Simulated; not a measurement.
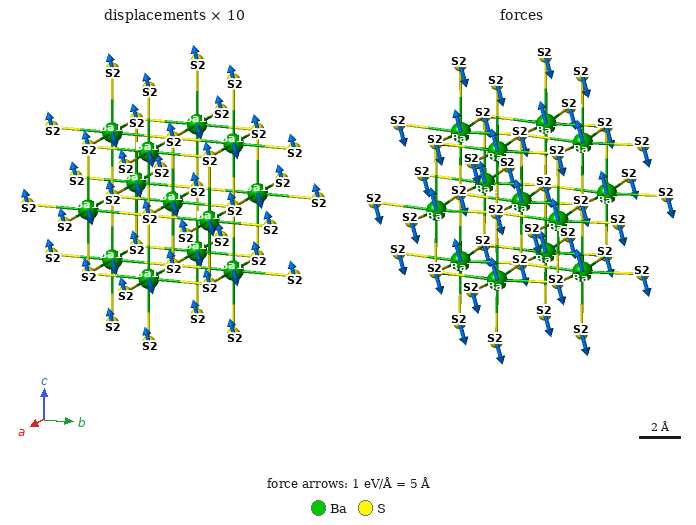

Left: solid BaS (built on the rocksalt type), with blue arrows for the displacements applied to it (without the part that the change of the cell carries along). Right: the displaced structure with the computed forces. Besides, the cell is strained by +1.6 % along [0 1 3], +0.6 % roughly along [1 −3 1], none along the third axis (volume +2.2 %). The picture is a ball-and-stick view of the conventional cell (4 times the calculation's cell), seen slightly off an axis. Lengths and directions refer to the drawn axes.

These are results of DFT PBE, scalar-relativistic, plane waves, PAW, not measurements. Set-up: plane-wave cutoff 420 eV; k-point mesh 10 × 10 × 10; occupations gaussian; smearing width 0.05 eV; no spin polarisation.

Describe the distortion and the response.

Atoms are displaced by 0.08 Å relative to the cell: Ba1 0.08 Å roughly along [1 1 −3], S2 0.08 Å roughly along [−1 −1 3]. No relaxation follows. Some distances before and after: Ba–S 3.214 → 3.115 to 3.410 Å. The space group (tolerance 0.01 Å) goes from Fm-3m (No. 225) to P1 (No. 1). Energy change: +12.0 meV per atom. Pressure: 0.0 GPa before, −0.6 GPa after. The principal stresses (compression positive) are −0.5 GPa along [3 1 0], −0.6 GPa along [0 2 −3], −0.8 GPa along [1 −3 −2]. The largest forces, 0.24 eV/Å, act on Ba1 and S2; on Ba1 it points along [−1 −1 3]. The forces point straight back along the displacements (cosine −1.00).

Run times: of two timed runs behind this (PBE single point; inputs of 2 atoms), the shorter took 1.5 s of wall time and the longer 21 s, on 4 threads of Arm Neoverse N1. Launch command: `dft run input.yaml --threads 4 --pin off --max-ram 7168MiB --backend cpu --events-out ev --progress --plain --runs-dir out`. The hosts were shared, so the times are rough. The program was a development build.
